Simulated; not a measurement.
System: CdBr₂, space group Fm-3m (No. 225) (cell built by us, not taken from a database).

Input file:
```
crystal:
  lattice:
    - [0.0, 3.4315253246, 3.4315253246]
    - [3.4315253246, 0.0, 3.4315253246]
    - [3.4315253246, 3.4315253246, 0.0]
  atoms:
    - { symbol: Cd, position: [0.0, 0.0, 0.0] }
    - { symbol: Br, position: [0.25, 0.25, 0.25] }
    - { symbol: Br, position: [0.75, 0.75, 0.75] }
kpoints:
  mp_grid: { grid: [6, 6, 6] }
hamiltonian:
  xc: pbesol
scf:
  occupations: { method: fixed }
phonons:
  method: dfpt
  dielectric: true
  qpoints: [[0, 0, 0]]
  rigid_motions: translations
```

Run as:
```bash
dft run input.yaml --threads 2 --pin off --max-ram 2211MiB --backend cpu --events-out ev --progress --plain --runs-dir out
```

Method: Born effective charges by linear response at the zone centre, in units of the proton charge, Cartesian axes of the given cell; DFT, PBEsol, plane waves, PAW. Level: PBEsol, no spin polarisation.

periodic directions 3; potentials PAW; wave cutoff 420 eV; k mesh 6×6×6.

Predict the mean Born effective charge of each atom. The cases: Cd; Br 1; Br 2.

The largest in size is that of Cd, 3.07 e, and the charges add up to 0.00 e. The charges are isotropic.

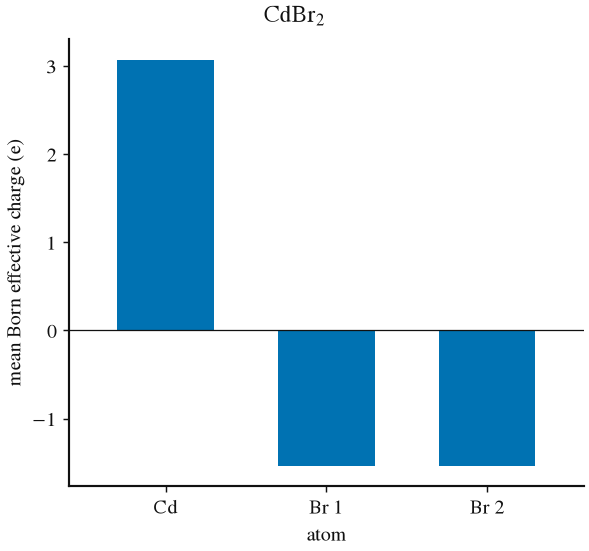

Keep in mind: response not fully shown to be converged on the k mesh.

The PBEsol phonon run behind this needed 38 s of wall time on 2 threads of Arm Neoverse V2, with a peak memory of 0.62 GiB. The host was shared with other jobs. The program was a development build.
